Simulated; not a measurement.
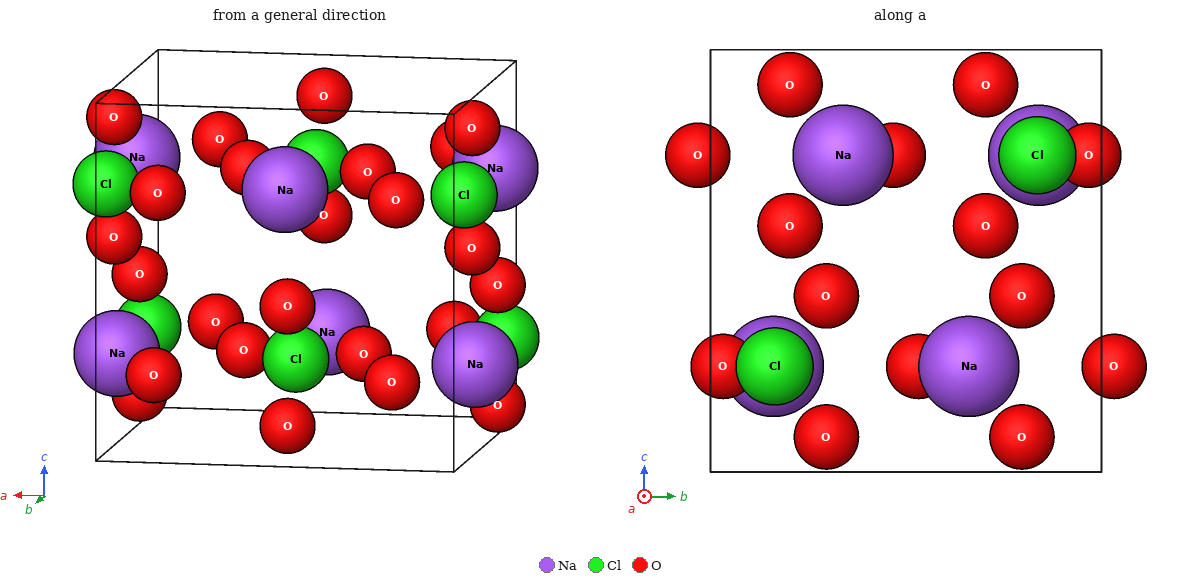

Structure drawing (spheres-only), viewed from a general direction and along the a axis. Thin lines show the conventional unit cell, with boundary atoms drawn in all their periodic places.

Cell parameters: a = 7.08 Å, b = 6.53 Å, c = 7.05 Å, α = 90.00°, β = 90.00°, γ = 90.00°.

### Work out the formula from the picture.

NaClO₄. The cell holds 4 Na, 4 Cl, 16 O, counting shared atoms by their share.

### What kind of lattice is this?

Base-centred orthorhombic.

The structure comes from a structure as deposited in the Crystallography Open Database. Earlier steps of the study may have refined or changed the cell and positions. A calculation with the program used it as input.

Time and hardware: the run behind this (12 atoms in its input) took 6.1 s of wall time on one thread of AMD EPYC 9R45 (Zen 5), with a peak memory of 0.76 GiB. The host was shared, and the program was a development build.
